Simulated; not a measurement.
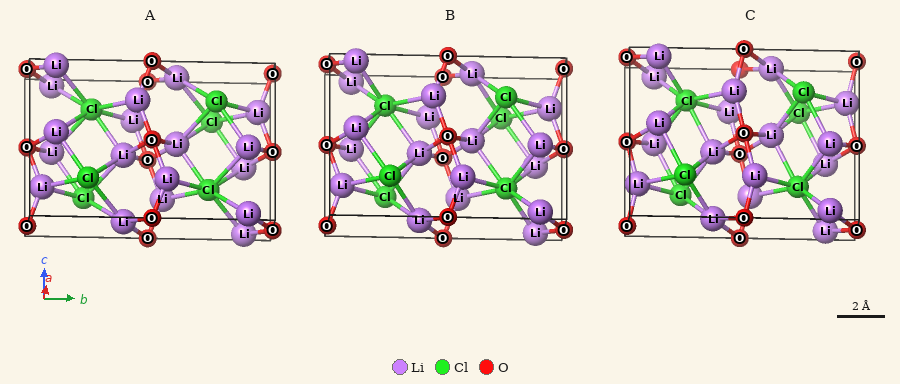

3 geometries from one relaxation of solid Li3ClO (built on the V3AsC-63 type type), in shuffled order. The picture is a ball-and-stick view of the conventional cell (2 times the calculation's cell), seen from a free direction. Lengths and directions refer to the drawn axes.

Theory: DFT, PBEsol, plane waves, PAW. Settings: plane-wave cutoff 420 eV; k-point mesh 8 × 8 × 4; occupations fermi dirac; smearing width 0.03 eV; no spin polarisation; cell and atoms relaxed; force threshold 0.01 eV/Å; at most 120 steps.

Q: Put them in the order of the run, from the start to the converged end.

A: C, B, A. They are steps 0, 1, 9, at +62.2 meV per atom, +23.3 meV per atom relative to the last. After 7 accepted moves (9 points after the start) the energy has fallen by 62.2 meV per atom. Largest force component: 0.85 eV/Å at the start, 0.00083 eV/Å at the end. The pressure goes from −2.08 to 0.01 GPa. The SCF was repeated twice at an unchanged geometry on a basis and grid sized afresh for the cell, which shifted the energy by 0.8 meV per atom at most. The largest moves relative to the cell, 0.22 Å, are those of Li atoms. By element the largest moves are Li 0.22 Å, Cl 0.04 Å. O stays in place. The drawn cell changes as follows: a 3.132 → 3.125 Å (−0.2 %), b 9.990 → 10.678 Å (+6.9 %), c 7.632 → 7.101 Å (−7.0 %); the volume changes by −0.8 %. Some distances before and after: Li–Li 2.661 → 2.379 Å, Cl–Li 2.538 → 2.717 Å, Cl–Li 2.575 → 2.471 Å, Li–O 2.055 → 1.964 Å. Among the angles between lasting bonds that change: O–Li–O 153.4° → 140.5°, Cl–Li–Cl 107.7° → 96.9°, Li–O–Li 87.4° → 94.0°. The space group stays Cmcm (No. 63). The run took 29 s on 4 threads of Arm Neoverse V2, with other jobs on the host, peak memory 0.58 GiB.
